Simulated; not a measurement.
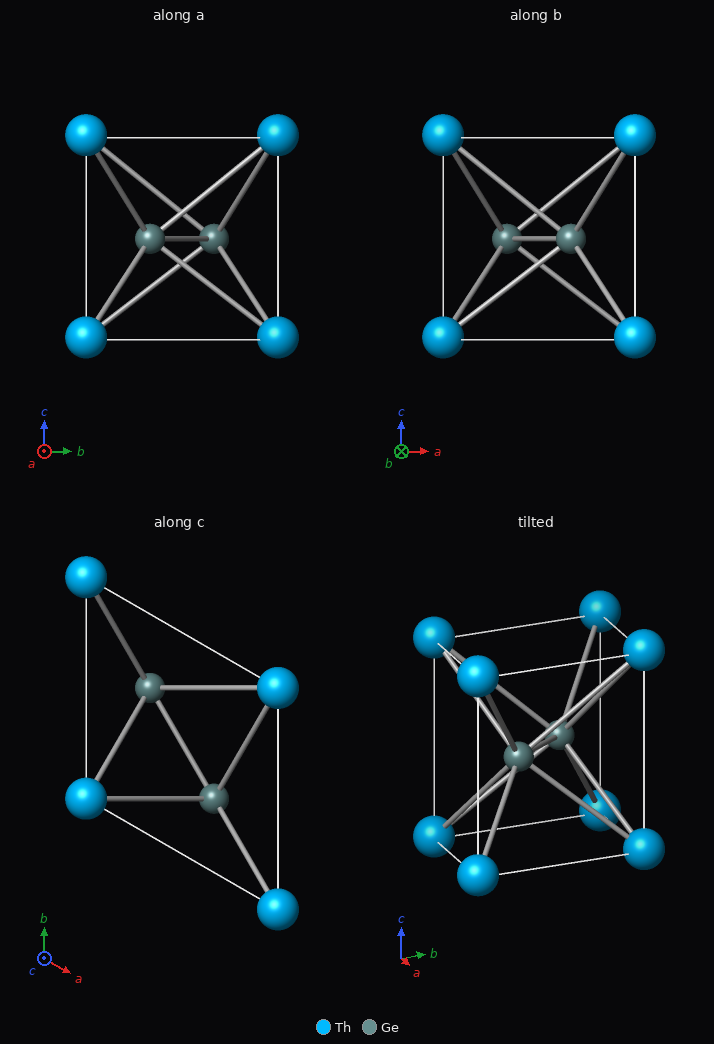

Structure drawing (ball-and-stick), viewed along the a axis, along the b axis, along the c axis and slightly off an axis. Thin lines show the conventional unit cell, with boundary atoms drawn in all their periodic places.

Lattice parameters: a = 4.3780 Å, b = 4.3780 Å, c = 3.9972 Å, α = 90.000°, β = 90.000°, γ = 120.000°.

Question: Write down what is shown as a CIF with its space group and independent sites, with free fractional coordinates to two decimals.

Answer:
```cif
data_structure
_symmetry_space_group_name_H-M 'P 6 m m'
_symmetry_Int_Tables_number 183
_cell_length_a 4.3780
_cell_length_b 4.3780
_cell_length_c 3.9972
_cell_angle_alpha 90.000
_cell_angle_beta 90.000
_cell_angle_gamma 120.000
_cell_volume 66.35
loop_
_atom_site_label
_atom_site_type_symbol
_atom_site_symmetry_multiplicity
_atom_site_Wyckoff_symbol
_atom_site_fract_x
_atom_site_fract_y
_atom_site_fract_z
_atom_site_occupancy
Th1 Th 1 a 0.00 0.00 0.01 1
Ge1 Ge 2 b 0.3333 0.6667 0.50 1
```

The cell started as a structure type filled with these elements by a generator (whether the compound takes this form wasn't checked). The cell was then strained or its atoms displaced on purpose. It was run through an electronic-structure code as a DFT input.

A run of the PBEsol single point behind this (3 atoms in its input) took 5.5 s of wall time on 4 threads of Arm Neoverse N1, with a peak memory of 0.45 GiB. Launch command: `dft run input.yaml --threads 4 --pin off --max-ram 4096MiB --backend cpu --events-out ev --progress --plain --runs-dir out`. The host was shared, so the time is rough. The program was a development build.
